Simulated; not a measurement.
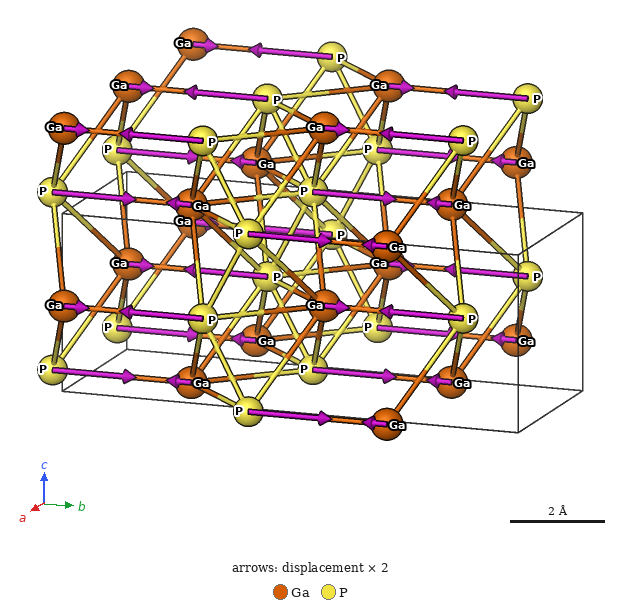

A relaxation of solid GaP (built on the CrB type) (coarse preliminary run). The starting structure is drawn; purple arrows show the displacements (the part carried along by the change of the cell is left out), magnified 2 times.

A ball-and-stick model of the conventional cell (2 times the calculation's cell), repeated 2 × 1 × 2 with one cell outlined, seen slightly off an axis. Lengths and directions refer to the drawn axes.

Case: CrB type (Cmcm, No. 63).

The calculation used DFT r2SCAN, scalar-relativistic, plane waves, PAW. Settings: plane-wave cutoff 500 eV; k-point mesh 6 × 6 × 4; occupations gaussian; smearing width 0.1 eV; no spin polarisation; cell and atoms relaxed; force threshold 0.04 eV/Å; at most 70 steps.

**What happened in the run?**

The energy falls by 363 meV per atom in 12 accepted moves (14 points after the start). The largest force component goes from 1.6 to 0.0078 eV/Å. Pressure: 1.72 GPa at the start and −0.09 GPa at the end. The line search rejected the trial step at point 11 of the run, counted from 0. The SCF was repeated once at an unchanged geometry on a basis and grid sized afresh for the cell, which shifted the energy by 0.5 meV per atom at most. The largest moves relative to the cell, 0.97 Å, are those of P atoms. By element the largest moves are P 0.97 Å, Ga 0.30 Å. The volume changes by −5.9 %, with a 3.944 → 3.503 Å (−11.2 %), b 10.405 → 12.466 Å (+19.8 %), c 3.917 → 3.462 Å (−11.6 %). Some distances before and after: P–P 2.218 → 3.620 Å, Ga–P 2.837 → 4.103 Å, Ga–P 3.163 → 2.522 Å, Ga–P 2.953 → 2.519 Å. Near contacts open, among them: P–P (2.22 → 3.62 Å). The space group stays Cmcm (No. 63).

Limits of the set-up: the k-point mesh may be coarse for a cell with partly filled bands.

Time and hardware: the r2SCAN cell relaxation behind this (4 atoms in its input) took 3.9 min of wall time on one thread of Arm Neoverse V2, with a peak memory of 0.67 GiB. Command: `dft run input.yaml --threads 1 --pin off --max-ram 3072MiB --backend cpu --events-out ev --progress --plain --runs-dir out`. The host was shared with other jobs. The program was a development build.
